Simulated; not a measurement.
## Ti: 5 runs along one coordinate

System: Ti (Fm-3m, 1 atom in the cell).
Method: DFT, RPBE, plane waves (420 eV) with PAW, scalar-relativistic, no spin polarisation.

The 5 runs differ only in the geometry, by an even scaling of the cell at fixed fractional positions.

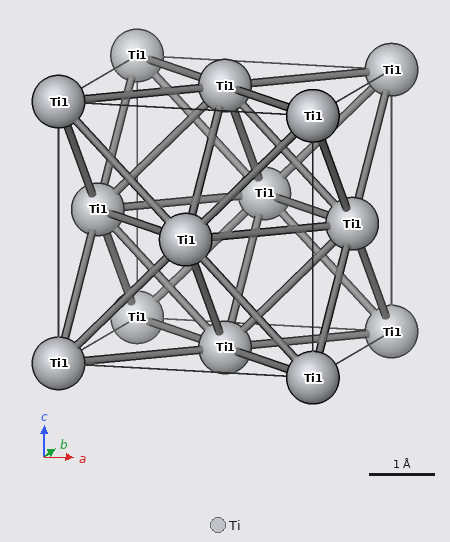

Figure 1. The structure of run 3 (ball-and-stick view of the cell 4 times as large as that of the calculation, set on its symmetry axes, seen slightly off an axis; atoms are numbered from 1 in the order of the input).

## Input of run 3
```yaml
crystal:
  lattice:
    - [0.0, 2.0505568858, 2.0505568858]
    - [2.0505568858, 0.0, 2.0505568858]
    - [2.0505568858, 2.0505568858, 0.0]
  atoms:
    - { symbol: Ti, position: [0.0, 0.0, 0.0] }
hamiltonian:
  xc: rpbe
  pseudopotentials:
    kind: paw
    paw:
      Ti: "pseudopotentials/Ti.paw"
basis:
  ecutwfc: 420
  fft_grid_basis: typed
kpoints:
  mp_grid: { grid: [15, 15, 15], shift: [0, 0, 0] }
magnetization:
  spin_polarized: false
scf:
  occupations: { method: fermi_dirac, width: 0.1 }
  lower_state_search: "off"
output:
  stress: true
```

Lattice vectors (Å) and fractional positions of run 3:
```
   0.000000    2.050557    2.050557
   2.050557    0.000000    2.050557
   2.050557    2.050557    0.000000
Ti  0.000000  0.000000  0.000000
```

Run 2 differs from it as follows:
```diff
-    - [0.0, 2.0505568858, 2.0505568858]
-    - [2.0505568858, 0.0, 2.0505568858]
-    - [2.0505568858, 2.0505568858, 0.0]
+    - [0.0, 2.0216719554, 2.0216719554]
+    - [2.0216719554, 0.0, 2.0216719554]
+    - [2.0216719554, 2.0216719554, 0.0]
```

## Results, with one run withheld

| run | volume per atom (Å³) | free energy per atom, from the lowest run given (meV) | pressure (GPa) |
| --- | --- | --- | --- |
| 1 | 15.807 | 97.60 | 15.97 |
| 2 | 16.526 | ? | ? |
| 3 | 17.244 | 9.48 | 4.38 |
| 4 | 17.963 | 0.00 | −0.02 |
| 5 | 20.118 | 68.41 | −9.30 |

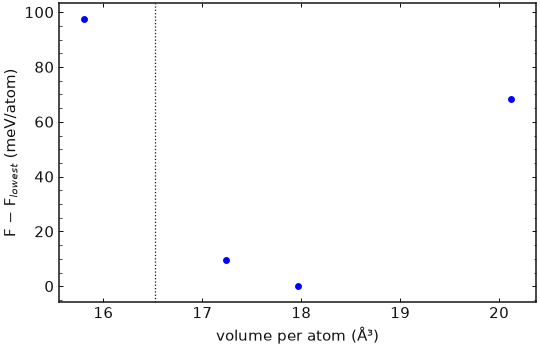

Figure 2. Free energy per atom of the runs given; the dotted line marks run 2.

What should run 2 give?

A quadratic polynomial in V^(−2/3) (the Birch–Murnaghan form), fitted to the 4 runs given, misses them by at most 0.28 meV per atom. With x = V^(−2/3) − 0.14739 Å⁻², it reads F = 1.5133 + 1726.7 x + 5.9069e+05 x² (meV per atom). At run 2 it gives 39.99 meV per atom, and the run itself gives 40.58. The slope of the fit gives a pressure −dF/dV of 9.65 GPa there, and the run prints 9.65 GPa. The fit has its minimum at 17.939 Å³ per atom, where V d²F/dV² gives 99.9 GPa: the bulk modulus at this level, since symmetry fixes the shape and the positions.

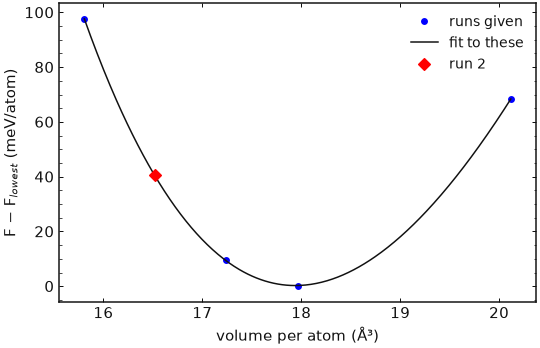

Figure 3. The fit and the withheld run.

## Output, shortened to warnings, some set-up lines, iterations and results (run 2)
```
Basis set: ecut = 420 eV, 331 PW (Γ)
Symmetry: 48 space group operations
k-points: 120 of 3375
Initial density: superposition of atomic densities (neutral atoms: chi_scale 0, normalization atom), corrected by the library's trained network
[...]
SCF iter   1: F=—  HF=-2503.967999 eV  |F-HF|=—  |Δ(HF+E_count)|=         —  Δρ=3.16e-3  dr2=5.06e-4  ethr=1.77e-3  ⟨swp⟩=4.3  Hψ=6231  notcnv=0
SCF iter   2: F=—  HF=-2503.968353 eV  |F-HF|=—  |Δ(HF+E_count)|=   3.53e-4  Δρ=1.60e-3  dr2=1.38e-4  ethr=4.22e-6  ⟨swp⟩=1.9  Hψ=2625  notcnv=0
SCF iter   3: F=—  HF=-2503.968588 eV  |F-HF|=—  |Δ(HF+E_count)|=   2.35e-4  Δρ=5.71e-4  dr2=4.88e-5  ethr=1.15e-6  ⟨swp⟩=2.2  Hψ=1795  notcnv=0
SCF iter   4: F=—  HF=-2503.968575 eV  |F-HF|=—  |Δ(HF+E_count)|=   1.30e-5  Δρ=8.60e-5  dr2=9.46e-7  ethr=4.07e-7  ⟨swp⟩=2.9  Hψ=2012  notcnv=0
SCF iter   5: F=—  HF=-2503.968575 eV  |F-HF|=—  |Δ(HF+E_count)|=   4.35e-8  Δρ=2.53e-5  dr2=1.10e-7  ethr=7.89e-9  ⟨swp⟩=3.0  Hψ=2098  notcnv=0
SCF iter   6: F=-2503.968575 eV  HF=-2503.968575 eV  |F-HF|=1.27e-8  |Δ(HF+E_count)|=   2.42e-8  Δρ=1.02e-5  dr2=1.77e-8  ethr=8.33e-10  ⟨swp⟩=3.7  Hψ=3287  notcnv=0
SCF 1 converged in 6 iterations: F = -2503.968575 eV  dr2 = 1.77e-8
SCF converged after 6 iterations
Free energy (F): -2503.968575 eV
Harris-Foulkes:  -2503.968575 eV  (|F-HF|=1.27e-8)
Internal energy: -2503.915700 eV  (E = F + TS)
E sigma→0 (E₀):  -2503.942137 eV
Entropy (-TS):   -0.052875 eV (-52.875 meV/atom)
Fermi energy:    14.179569 eV
--- Per-component energies (eV) ---
  E_band       = -146.246306
  E_kinetic    = 274.005962
  E_local      = -784.517414  (includes V_loc(G=0)·N_el)
  E_nonlocal   = 7.220730
  E_hartree    = 325.221778
  E_xc         = -98.107601
  E_vxc        = -122.533142  (∫ρ·V_xc dr)
  E_paw        = -1052.059089  (= ΣΔE_a)
  E_vpaw       = -170.870778  (= ΣTr[D̂ρ^β])
  E_aug_tail   = 0.000119  (compensation charges beyond the density's cutoff)
  E_ewald      = -1175.627914
  E_core_change = -0.052270  (= ΣΔE_core)
  E_smearing   = -0.052875  (= −TS)
  E_closure    = -0.000000  (closes the sum)
  Σ components = -2503.968575   (vs F -2503.968575, Δ=0.00e0)
--- Stress (GPa, compression-positive) ---
        9.651526       0.000000       0.000000
       -0.000000       9.651526      -0.000000
       -0.000000      -0.000000       9.651526
  P = ⅓ Tr σ = 9.6515 GPa (96.515 kbar)
```

Run times: 5 timed runs behind this (RPBE equation of state) took 0.71 to 0.9 s of wall time each (median 0.74 s), on 2 threads of Arm Neoverse V1. The hosts were shared, so the times are rough. The program was a development build.
